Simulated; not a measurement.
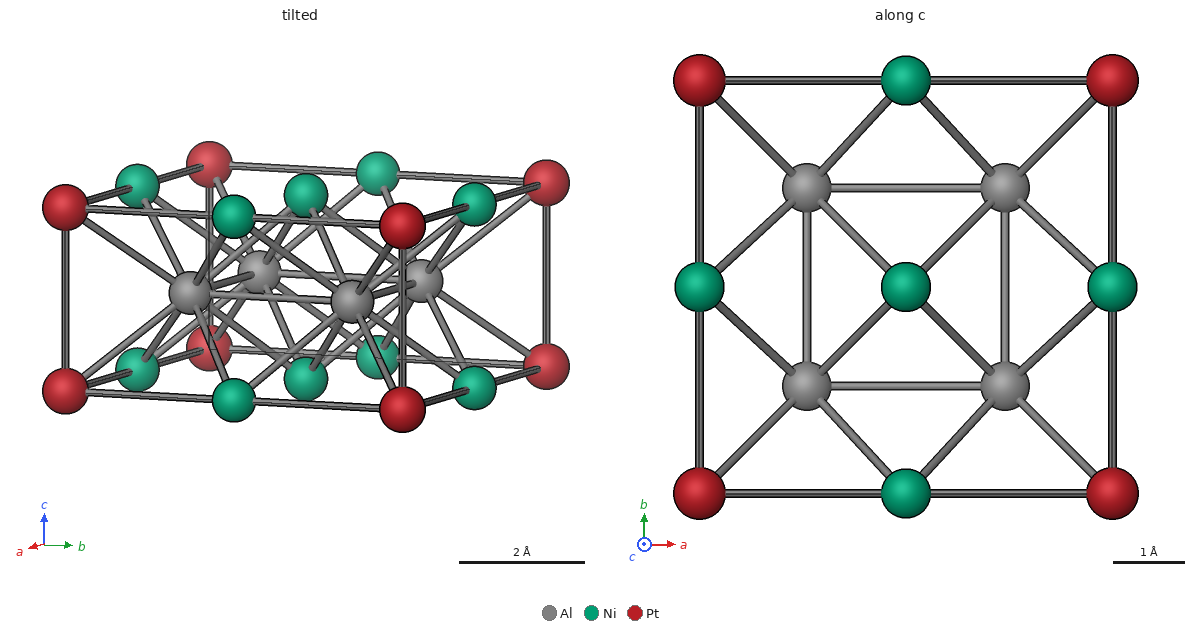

The figure gives a ball-and-stick picture of the atoms, viewed slightly off an axis and along the c axis. The lines enclose the conventional unit cell; boundary atoms appear with their images. Cell: a = 5.88 Å, b = 5.88 Å, c = 2.97 Å, α = 90.00°, β = 90.00°, γ = 90.00°.

Starting structure: a structure type filled with these elements by a generator (whether the compound takes this form wasn't checked). Earlier steps of the study may have refined or changed the cell and positions. It went into a calculation with the program.

**What is this?**

Formula: Al4Ni3Pt. Its lattice is primitive tetragonal, its space group P4/mmm (No. 123). The cell comprises 1 formula unit: 4 Al, 3 Ni, 1 Pt. Counting contacts within bonding distance, the coordination numbers are Al 10, Ni 8 to 10 (mean 9.3) and Pt 14.

The calculation used DFT PBE, scalar-relativistic, plane waves, PAW, with a 420 eV plane-wave basis, k-point mesh 6×6×14, Gaussian smearing of 0.1 eV, no spin polarisation (a spin-restricted run, not always the ground state).

**Does it come out as a metal, or with a gap?**

No gap: in this calculation bands cross the Fermi level.

**List the Bader charges.**

Al +1.73 e; Ni -1.86 to -1.33 e; Pt -2.39 e.

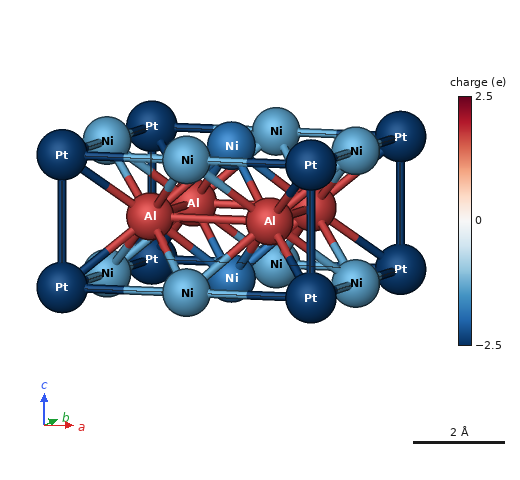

The atoms coloured by those charges. The run's cell of 8 atoms is drawn.

**Is this the optimised geometry for these settings?**

Yes. All forces vanish to within 0.01 eV/Å. The pressure is 0.0 GPa, close to zero.

Timing: the PBE single point behind this (8 atoms in its input) took 4.1 min of wall time on one thread of AMD EPYC 7R43 (Zen 3), with a peak memory of 0.8 GiB. Command: `dft run input.yaml --threads 1 --pin off --max-ram 2560MiB --backend cpu --events-out ev --progress --plain --runs-dir out`. The host was shared, so the time is rough. The program was a development build.
